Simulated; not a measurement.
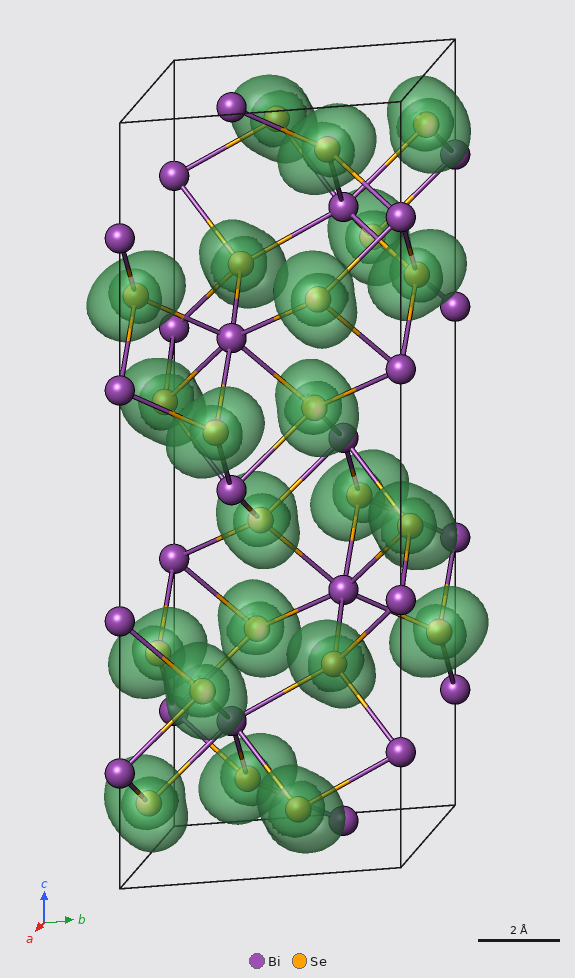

Bi$_{2}$Se$_{3}$. Isosurface of the ELF at 0.75 (green), seen slightly off an axis. Core shells and regions of very low density are left out. Sticks mark near contacts.

Space group R-3c (the run itself found C2/c); a cell that goes back to a database of computed crystals (as listed there, or changed since), not necessarily the ambient phase; started from the V2O3-15 prototype, which need not be the ambient phase.

Level of theory: DFT, PBEsol, plane waves, PAW.

In a PAW calculation such maps are meaningful between the atoms, not at the nuclei.

Describe the localisation domains.

Answer. The ELF exceeds this value in 18 regions wrapped around Se (the valence shell of each), counted in one cell of 30 atoms. Regions shared between cells count once.

Values along some short contacts:
Bi–Se (2.91 Å): the ELF is about 0.40 at the midpoint.

Does the calculation make it a metal, or give it a gap?

Answer. It is gapped, with a Kohn–Sham gap of 0.68 eV at the computed k-points, an upper bound to the gap of this method.

The PBEsol relaxation behind this (10 atoms in its input) took 93 s (wall time) on 4 threads of Arm Neoverse V1, with a peak memory of 1.3 GiB. The command was `dft run input.yaml --threads 4 --pin off --max-ram 4608MiB --backend cpu --events-out ev --progress --plain --runs-dir out`. The host was shared, and the program was a development build.
